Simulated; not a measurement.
**TiH2: density, localisation and related maps**

The calculation's input:

```
crystal:
  lattice:
    - [3.0743405998, 0.0, 0.0]
    - [-1.5371702999, 2.6624570593, 0.0]
    - [0.0, 0.0, 5.1995770037]
  atoms:
    - { symbol: Ti, position: [0.3333333333, 0.6666666667, 0.25] }
    - { symbol: Ti, position: [0.6666666667, 0.3333333333, 0.75] }
    - { symbol: H, position: [0.3333333333, 0.6666666667, 0.75] }
    - { symbol: H, position: [0.6666666667, 0.3333333333, 0.25] }
    - { symbol: H, position: [0.0, 0.0, 0.0] }
    - { symbol: H, position: [0.0, 0.0, 0.5] }
basis:
  ecutwfc: 420
kpoints:
  mp_grid: { grid: [12, 12, 8] }
hamiltonian:
  xc: pbe
scf:
  occupations: { method: gaussian, width: 0.1 }
output:
  forces: true
  stress: true
  eigenvalues: true
  write_density: true
  write_potential: true
  elf: true
  volumetric_format: npy
relax:
  adjacent_minimum: "off"
  f_tol: 0.01
  max_steps: 80
  cell: { stress_tol: 0.05 }
```

Run with:

```sh
dft run input.yaml --threads 1 --pin off --max-ram 2048MiB --backend cpu --events-out ev --progress --plain --runs-dir out
```

Below, planes, directions and counts refer to the conventional cell (a = 3.07 Å, b = 3.07 Å, c = 5.21 Å, α = 90.00°, β = 90.00°, γ = 120.00°).

The fields are those of the relaxed geometry.

Space group P6₃/mmc; a structure generated by program, which may or may not match a known phase; computed without spin polarisation.

These are results of DFT PBE, scalar-relativistic, plane waves, PAW, not measurements.

In a PAW calculation such maps are meaningful between the atoms, not at the nuclei.

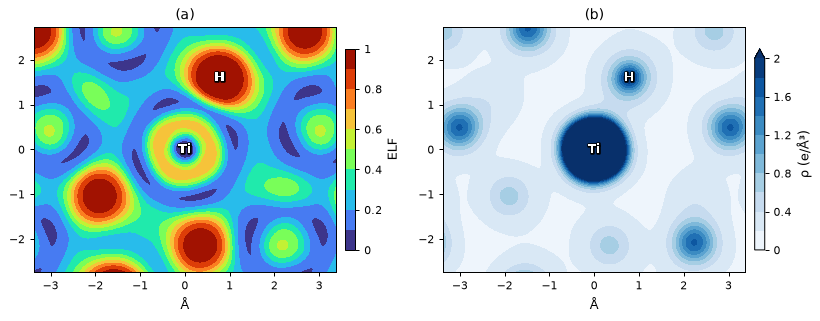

Figure 1. (a) ELF; (b) valence charge density (pseudo) on the (111) plane of the conventional cell.

Q: What does the map show?

A:
- The plane passes through Ti and H nuclei.
- Atoms just off the plane (Ti, 0.7 Å away and H, 0.4 Å away) can leave unmarked features too.
- Ti–H (1.77 Å): ρ at the midpoint is about 0.72 e/Å³; the ELF climbs to about 1 towards the hydrogen.
- Between the atoms the lowest density in this plane is 0.15 e/Å³.
- The features right at Ti lie inside the PAW spheres, where the map follows smoothed inner orbitals and isn't to be read closely.

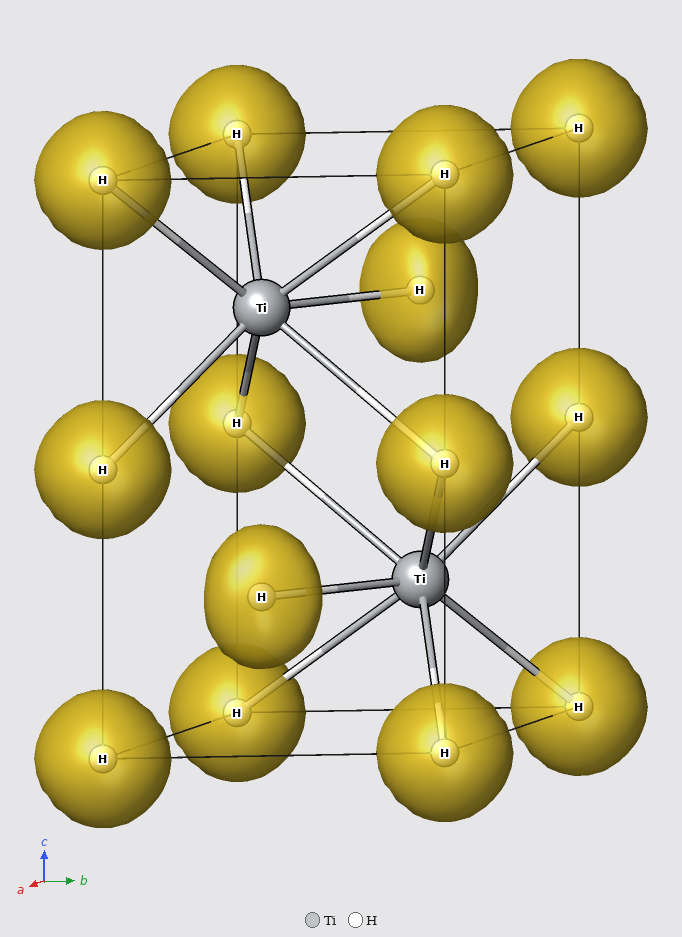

Figure 2. Isosurface of the electron localisation function at 0.8 (yellow), seen slightly off an axis. Only the valence region is drawn (cores and ρ < 0.01 e/Å³ removed). Sticks mark near contacts.

Q: Identify the bonds, lone pairs and shells in this picture.

A: The ELF exceeds this value in four regions around hydrogen nuclei, counted in one cell of 6 atoms. Regions shared between cells count once.

Q: Does the calculation make it a metal, or give it a gap?

A: It has no gap at the Fermi level in this calculation.

Time and hardware: the PBE cell relaxation behind this (6 atoms in its input) took 19 s of wall time on one thread of Arm Neoverse V2, with a peak memory of 0.37 GiB. The host was shared with other jobs. The program was a development build.
